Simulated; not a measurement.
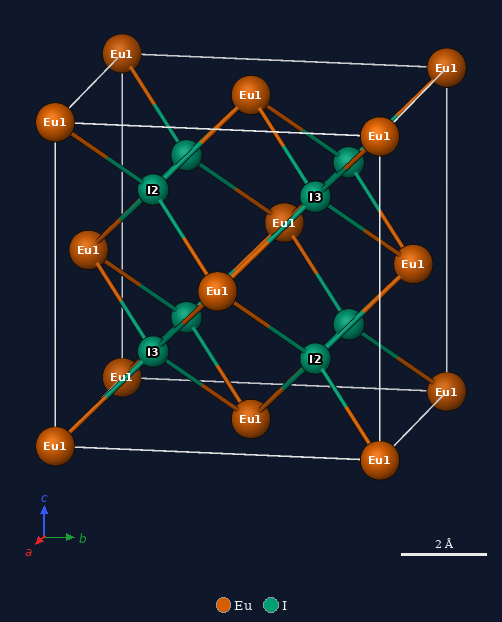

The structure as given in the input (ball-and-stick view of the cell 4 times as large as that of the calculation, set on its symmetry axes, seen slightly off an axis; atoms are numbered from 1 in the order of the input).

# EuI2: a changed input and its effect

System: EuI2 (Fm-3m, 3 atoms in the cell).
Method of run 1: DFT PBEsol, scalar-relativistic, plane waves, PAW, spin-polarised.

The structure was built on a prototype by a generator; it need not be a known phase. Text and figures count atoms from 1; the logs count them from 0 in places.

### Input file, run 1
```yaml
crystal:
  lattice:
    - [0.0, 3.9237281453, 3.9237281453]
    - [3.9237281453, 0.0, 3.9237281453]
    - [3.9237281453, 3.9237281453, 0.0]
  atoms:
    - { symbol: Eu, position: [0.0, 0.0, 0.0], spin: 7.63 }
    - { symbol: I, position: [0.25, 0.25, 0.25] }
    - { symbol: I, position: [0.75, 0.75, 0.75] }
basis:
  ecutwfc: 420
  ecutrho_ratio: 4
kpoints:
  mp_grid: { grid: [8, 8, 8] }
hamiltonian:
  xc: pbesol
scf:
  occupations: { method: gaussian, width: 0.05 }
output:
  forces: true
  stress: true
  eigenvalues: true
  populations: true
magnetization:
  spin_polarized: true
```

Hardware: 4 threads of an x86-64 CPU, shared host.

### Output, shortened to warnings, some set-up lines, iterations and results (run 1)
```
Warning: where an SCF of this run starts from atoms to list the orders of its open shells, Eu (site 0, from 0) starts with 6.32 μB on its 4f shell and 0.68 μB on its 5d shell, in the place of the 7.63 μB that the deck gives it: its open shells can hold no more by Hund's first rule. To start from spheres of the given moment, type scf.initial_density.shell_occupations: []
Basis set: ecut = 420 eV, 2397 PW (Γ), exchange–correlation on 80×80×80 points (8 copies of the dense FFT grid, shifted against one another)
Symmetry: 48 space group operations
k-points: 29 of 512
Initial density: superposition of atomic densities (chi_scale 0.1, normalization cell)
[...]
SCF iter   1: F=—  HF=-23531.654250 eV  |F-HF|=—  |Δ(HF+E_count)|=         —  Δρ=3.84e-2 (↑3.84e-2 ↓1.28e-2)  dr2=1.01e0  dr2_m=6.38e-1  M=6.999 μB ∫|m|=7.155 μB  β_m=0.30  …
SCF iter   2: F=—  HF=-23532.215906 eV  |F-HF|=—  |Δ(HF+E_count)|=   5.62e-1  Δρ=2.44e-2 (↑2.44e-2 ↓9.12e-3)  dr2=4.59e-1  dr2_m=2.69e-1  M=6.998 μB ∫|m|=7.147 μB  β_m=0.48  …
SCF iter   3: F=—  HF=-23533.048228 eV  |F-HF|=—  |Δ(HF+E_count)|=   8.32e-1  Δρ=1.43e-2 (↑1.43e-2 ↓3.23e-3)  dr2=2.63e-1  dr2_m=6.64e-2  M=7.000 μB ∫|m|=7.159 μB  β_m=0.73  …
SCF iter   4: F=—  HF=-23533.650278 eV  |F-HF|=—  |Δ(HF+E_count)|=   6.02e-1  Δρ=4.46e-3 (↑4.46e-3 ↓2.88e-3)  dr2=4.44e-2  dr2_m=1.06e-2  M=7.000 μB ∫|m|=7.143 μB  β_m=0.86  …
SCF iter   5: F=—  HF=-23533.642248 eV  |F-HF|=—  |Δ(HF+E_count)|=   8.03e-3  Δρ=2.95e-3 (↑2.95e-3 ↓9.46e-4)  dr2=2.98e-2  dr2_m=2.06e-3  M=7.000 μB ∫|m|=7.137 μB  β_m=0.93  …
SCF iter   6: F=—  HF=-23533.649378 eV  |F-HF|=—  |Δ(HF+E_count)|=   7.13e-3  Δρ=9.44e-4 (↑9.44e-4 ↓4.40e-4)  dr2=3.34e-3  dr2_m=2.86e-4  M=7.000 μB ∫|m|=7.124 μB  β_m=0.97  …
SCF iter   7: F=—  HF=-23533.651955 eV  |F-HF|=—  |Δ(HF+E_count)|=   2.58e-3  Δρ=5.24e-4 (↑5.24e-4 ↓1.95e-4)  dr2=9.16e-4  dr2_m=7.01e-5  M=7.000 μB ∫|m|=7.124 μB  β_m=0.98  …
SCF iter   8: F=—  HF=-23533.653210 eV  |F-HF|=—  |Δ(HF+E_count)|=   1.25e-3  Δρ=1.44e-4 (↑1.44e-4 ↓8.15e-5)  dr2=8.99e-5  dr2_m=4.50e-6  M=7.000 μB ∫|m|=7.124 μB  β_m=0.94  …
SCF iter   9: F=—  HF=-23533.654445 eV  |F-HF|=—  |Δ(HF+E_count)|=   1.24e-3  Δρ=2.69e-5 (↑2.69e-5 ↓2.36e-5)  dr2=4.76e-6  dr2_m=8.94e-8  M=7.000 μB ∫|m|=7.124 μB  β_m=0.97  …
SCF iter  10: F=—  HF=-23533.654473 eV  |F-HF|=—  |Δ(HF+E_count)|=   2.82e-5  Δρ=4.67e-5 (↑4.67e-5 ↓8.46e-6)  dr2=2.33e-6  dr2_m=6.46e-7  M=7.000 μB ∫|m|=7.124 μB  β_m=0.98  …
SCF iter  11: F=—  HF=-23533.654481 eV  |F-HF|=—  |Δ(HF+E_count)|=   7.43e-6  Δρ=4.56e-6 (↑4.56e-6 ↓2.60e-6)  dr2=5.60e-8  dr2_m=3.83e-9  M=7.000 μB ∫|m|=7.124 μB  β_m=0.99  …
SCF iter  12: F=-23533.654481 eV  HF=-23533.654481 eV  |F-HF|=2.39e-8  |Δ(HF+E_count)|=   6.62e-7  Δρ=2.29e-6 (↑2.29e-6 ↓7.16e-7)  dr2=8.33e-9  dr2_m=1.10e-9  M=7.000 μB …
SCF iter  13: F=-23533.654481 eV  HF=-23533.654481 eV  |F-HF|=8.73e-10  |Δ(HF+E_count)|=   3.23e-8  Δρ=5.97e-7 (↑5.97e-7 ↓1.73e-7)  dr2=5.85e-10  dr2_m=9.14e-11  M=7.000 μB …
SCF 1 converged in 13 iterations: F = -23533.654481 eV  dr2 = 5.85e-10
SCF converged after 13 iterations
an eigenvalue changed by more than its tolerance at an iteration that met the thresholds in force, so the SCF went on 1 time: the last check found none over its tolerance
Magnetization: 7.0000 μB (29.0000 up, 22.0000 down)
Absolute magnetization: 7.1247 μB (∫|ρ↑−ρ↓|, with the PAW one-centre terms)
Spin contamination: 0.0084 ħ² per cell (⟨S²⟩ above its minimum at these occupations)
Per-site moments (μB) at R_I (Å): [(6.937129616594873, 1.4016949036916924), (-0.02594350399678072, 1.4016949036916924), (-0.02594350399678075, 1.4016949036916924)]
Free energy (F): -23533.654481 eV
Harris-Foulkes:  -23533.654481 eV  (|F-HF|=8.73e-10)
Internal energy: -23533.654481 eV  (E = F + TS)
E sigma→0 (E₀):  -23533.654481 eV
Fermi energy:    8.491938 eV
--- Per-component energies (eV) ---
  E_band       = -794.044213
  E_kinetic    = 726.760263
  E_local      = -6294.696204  (includes V_loc(G=0)·N_el)
  E_nonlocal   = 309.322229
  E_hartree    = 2994.482515
  E_xc         = -428.473225
  E_vxc        = -456.948118  (∫ρ·V_xc dr)
  E_paw        = -15767.024437  (= ΣΔE_a)
  E_vpaw       = -1067.448234  (= ΣTr[D̂ρ^β])
  E_aug_tail   = 0.000038  (compensation charges beyond the density's cutoff)
  E_ewald      = -5075.436775
  E_core_change = 1.411115  (= ΣΔE_core)
  E_smearing   = -0.000000  (= −TS)
  E_closure    = 0.000000  (closes the sum)
  Σ components = -23533.654481   (vs F -23533.654481, Δ=0.00e0)
--- Forces (eV/Å), atoms counted from 1 ---
  atom   1  Eu    -0.00000000     0.00000000     0.00000000
  atom   2  I      0.00000000     0.00000000     0.00000000
  atom   3  I      0.00000000     0.00000000     0.00000000
  max |Σ_I F_I| component: 1.73e-18 eV/Å
--- Stress (GPa, compression-positive) ---
       -0.470047       0.000000       0.000000
        0.000000      -0.470047      -0.000000
        0.000000      -0.000000      -0.470047
  P = ⅓ Tr σ = -0.4700 GPa (-4.700 kbar)
--- Löwdin populations: 3 sites ---
  site symbol       q [e]    m [muB]
     0     Eu     16.6879     7.0568
     1      I     17.1207    -0.0343
     2      I     17.1207    -0.0343
  spilling = 0.001384 (of n_electrons = 51.000000)
```

For run 2 the input was changed thus:
```diff
-    - [0.0, 3.9237281453, 3.9237281453]
-    - [3.9237281453, 0.0, 3.9237281453]
-    - [3.9237281453, 3.9237281453, 0.0]
+    - [0.0, 3.8717521161, 3.8717521161]
+    - [3.8717521161, 0.0, 3.8717521161]
+    - [3.8717521161, 3.8717521161, 0.0]
```

What does this change do to the results?

With the same functional and potentials, run 2 lies 0.36 meV per atom higher. The gap on the mesh goes from 0.59 to 0.46 eV. The pressure goes from −0.47 to 0.58 GPa. The volume per atom goes from 40.27 to 38.69 Å³. The cell is scaled evenly with the atoms at fixed fractional positions, so −ΔP/Δ ln V estimates the bulk modulus midway between the two volumes: about 26 GPa. The number of SCF iterations is the same. The plane waves at Γ go from 2397 to 2229.

### Output, shortened to warnings, some set-up lines, iterations and results (run 2)
```
Warning: where an SCF of this run starts from atoms to list the orders of its open shells, Eu (site 0, from 0) starts with 6.32 μB on its 4f shell and 0.68 μB on its 5d shell, in the place of the 7.63 μB that the deck gives it: its open shells can hold no more by Hund's first rule. To start from spheres of the given moment, type scf.initial_density.shell_occupations: []
Basis set: ecut = 420 eV, 2229 PW (Γ), exchange–correlation on 80×80×80 points (8 copies of the dense FFT grid, shifted against one another)
Symmetry: 48 space group operations
k-points: 29 of 512
Initial density: superposition of atomic densities (chi_scale 0.1, normalization cell)
[...]
SCF iter   1: F=—  HF=-23531.729280 eV  |F-HF|=—  |Δ(HF+E_count)|=         —  Δρ=3.83e-2 (↑3.83e-2 ↓1.30e-2)  dr2=1.01e0  dr2_m=6.13e-1  M=6.998 μB ∫|m|=7.156 μB  β_m=0.30  …
SCF iter   2: F=—  HF=-23532.275351 eV  |F-HF|=—  |Δ(HF+E_count)|=   5.46e-1  Δρ=2.44e-2 (↑2.44e-2 ↓9.26e-3)  dr2=4.62e-1  dr2_m=2.57e-1  M=6.996 μB ∫|m|=7.146 μB  β_m=0.48  …
SCF iter   3: F=—  HF=-23533.081533 eV  |F-HF|=—  |Δ(HF+E_count)|=   8.06e-1  Δρ=1.42e-2 (↑1.42e-2 ↓3.31e-3)  dr2=2.67e-1  dr2_m=6.31e-2  M=7.000 μB ∫|m|=7.159 μB  β_m=0.73  …
SCF iter   4: F=—  HF=-23533.649849 eV  |F-HF|=—  |Δ(HF+E_count)|=   5.68e-1  Δρ=4.31e-3 (↑4.31e-3 ↓2.98e-3)  dr2=4.58e-2  dr2_m=9.72e-3  M=7.000 μB ∫|m|=7.142 μB  β_m=0.86  …
SCF iter   5: F=—  HF=-23533.643536 eV  |F-HF|=—  |Δ(HF+E_count)|=   6.31e-3  Δρ=2.68e-3 (↑2.68e-3 ↓9.79e-4)  dr2=2.72e-2  dr2_m=1.63e-3  M=7.000 μB ∫|m|=7.135 μB  β_m=0.93  …
SCF iter   6: F=—  HF=-23533.647748 eV  |F-HF|=—  |Δ(HF+E_count)|=   4.21e-3  Δρ=1.13e-3 (↑1.13e-3 ↓4.37e-4)  dr2=3.30e-3  dr2_m=3.85e-4  M=7.000 μB ∫|m|=7.122 μB  β_m=0.97  …
SCF iter   7: F=—  HF=-23533.650853 eV  |F-HF|=—  |Δ(HF+E_count)|=   3.11e-3  Δρ=5.32e-4 (↑5.32e-4 ↓1.99e-4)  dr2=8.75e-4  dr2_m=6.96e-5  M=7.000 μB ∫|m|=7.123 μB  β_m=0.98  …
SCF iter   8: F=—  HF=-23533.652100 eV  |F-HF|=—  |Δ(HF+E_count)|=   1.25e-3  Δρ=1.08e-4 (↑1.08e-4 ↓8.20e-5)  dr2=8.37e-5  dr2_m=1.43e-6  M=7.000 μB ∫|m|=7.123 μB  β_m=0.98  …
SCF iter   9: F=—  HF=-23533.653361 eV  |F-HF|=—  |Δ(HF+E_count)|=   1.26e-3  Δρ=3.16e-5 (↑3.16e-5 ↓2.30e-5)  dr2=5.22e-6  dr2_m=1.22e-7  M=7.000 μB ∫|m|=7.123 μB  β_m=0.99  …
SCF iter  10: F=—  HF=-23533.653385 eV  |F-HF|=—  |Δ(HF+E_count)|=   2.42e-5  Δρ=5.52e-5 (↑5.52e-5 ↓8.47e-6)  dr2=2.99e-6  dr2_m=8.71e-7  M=7.000 μB ∫|m|=7.123 μB  β_m=0.97  …
SCF iter  11: F=—  HF=-23533.653393 eV  |F-HF|=—  |Δ(HF+E_count)|=   7.54e-6  Δρ=1.22e-5 (↑1.22e-5 ↓2.89e-6)  dr2=1.78e-7  dr2_m=4.03e-8  M=7.000 μB ∫|m|=7.123 μB  β_m=0.99  …
SCF iter  12: F=—  HF=-23533.653394 eV  |F-HF|=—  |Δ(HF+E_count)|=   9.11e-7  Δρ=2.68e-6 (↑2.68e-6 ↓7.34e-7)  dr2=1.03e-8  dr2_m=1.58e-9  M=7.000 μB ∫|m|=7.123 μB  β_m=0.99  …
SCF iter  13: F=-23533.653394 eV  HF=-23533.653394 eV  |F-HF|=4.80e-10  |Δ(HF+E_count)|=   4.29e-8  Δρ=7.20e-7 (↑7.20e-7 ↓1.56e-7)  dr2=7.30e-10  dr2_m=1.32e-10  M=7.000 μB …
SCF 1 converged in 13 iterations: F = -23533.653394 eV  dr2 = 7.30e-10
SCF converged after 13 iterations
Magnetization: 7.0000 μB (29.0000 up, 22.0000 down)
Absolute magnetization: 7.1235 μB (∫|ρ↑−ρ↓|, with the PAW one-centre terms)
Spin contamination: 0.0085 ħ² per cell (⟨S²⟩ above its minimum at these occupations)
Per-site moments (μB) at R_I (Å): [(6.926709612116137, 1.3831272220007371), (-0.025368646195723606, 1.3831272220007373), (-0.02536864619572381, 1.3831272220007371)]
Free energy (F): -23533.653394 eV
Harris-Foulkes:  -23533.653394 eV  (|F-HF|=4.80e-10)
Internal energy: -23533.653394 eV  (E = F + TS)
E sigma→0 (E₀):  -23533.653394 eV
Fermi energy:    8.976757 eV
--- Per-component energies (eV) ---
  E_band       = -770.883796
  E_kinetic    = 728.422262
  E_local      = -6182.217823  (includes V_loc(G=0)·N_el)
  E_nonlocal   = 308.618719
  E_hartree    = 2949.627834
  E_xc         = -429.269043
  E_vxc        = -458.006523  (∫ρ·V_xc dr)
  E_paw        = -15766.674911  (= ΣΔE_a)
  E_vpaw       = -1066.957265  (= ΣTr[D̂ρ^β])
  E_aug_tail   = 0.000026  (compensation charges beyond the density's cutoff)
  E_ewald      = -5143.571573
  E_core_change = 1.411115  (= ΣΔE_core)
  E_smearing   = -0.000000  (= −TS)
  E_closure    = 0.000000  (closes the sum)
  Σ components = -23533.653394   (vs F -23533.653394, Δ=0.00e0)
--- Forces (eV/Å), atoms counted from 1 ---
  atom   1  Eu    -0.00000000    -0.00000000     0.00000000
  atom   2  I      0.00000000     0.00000000     0.00000000
  atom   3  I      0.00000000     0.00000000    -0.00000000
  max |Σ_I F_I| component: 7.23e-19 eV/Å
--- Stress (GPa, compression-positive) ---
        0.581913      -0.000000       0.000000
        0.000000       0.581913      -0.000000
        0.000000       0.000000       0.581913
  P = ⅓ Tr σ = 0.5819 GPa (5.819 kbar)
--- Löwdin populations: 3 sites ---
  site symbol       q [e]    m [muB]
     0     Eu     16.7489     7.0556
     1      I     17.0895    -0.0342
     2      I     17.0895    -0.0342
  spilling = 0.001415 (of n_electrons = 51.000000)
```

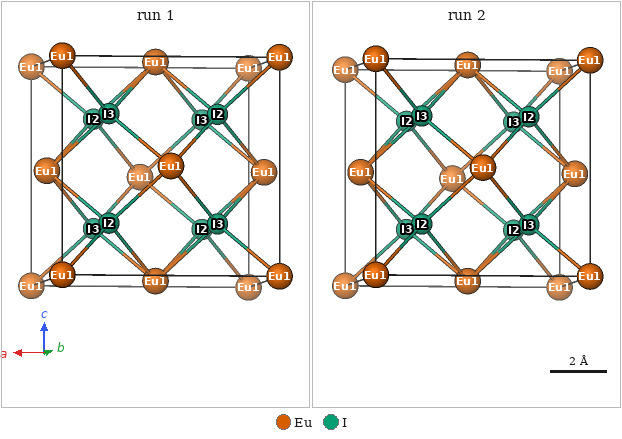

The two input geometries at one scale (ball-and-stick view of the cell 4 times as large as that of the calculation, set on its symmetry axes, seen at an oblique angle). The atoms keep their places relative to the cell (all moves are under 0.005 Å). The drawn cell changes as follows: a = b = c 7.847 → 7.744 Å (−1.3 %); the volume changes by −3.9 %. Among the contacts that change: Eu1–I2 3.398 → 3.353 Å.

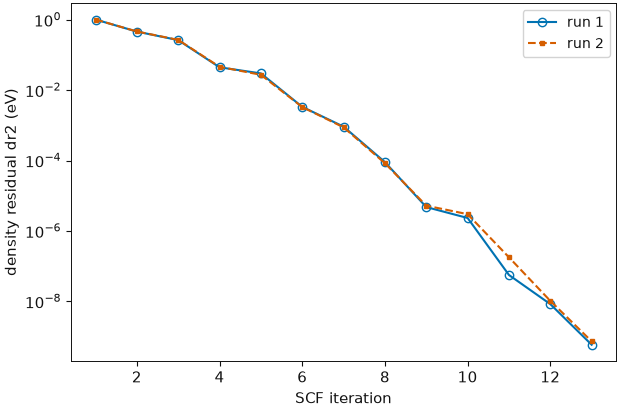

Convergence of the two runs: density residual dr2 against the SCF iteration. Run 1 takes 13 iterations in all, and run 2 takes 13.

### The two runs side by side

| quantity | run 1 | run 2 |
| --- | --- | --- |
| outcome | converged | converged |
| free energy per atom (eV) | −7844.5515 | −7844.5511 |
| gap on the mesh (eV) | 0.59 | 0.46 |
| net moment of the cell (μB) | 7.00 | 7.00 |
| absolute moment of the cell (μB) | 7.12 | 7.12 |
| pressure (GPa) | −0.47 | 0.58 |
| volume per atom (Å³) | 40.27 | 38.69 |
| largest force (eV/Å) | 0.000 | 0.000 |
| SCF iterations | 13 | 13 |
| irreducible k-points | 29 | 29 |
| plane waves at Γ | 2397 | 2229 |
| wall time (shared host) | 7.1 s | 5.2 s |
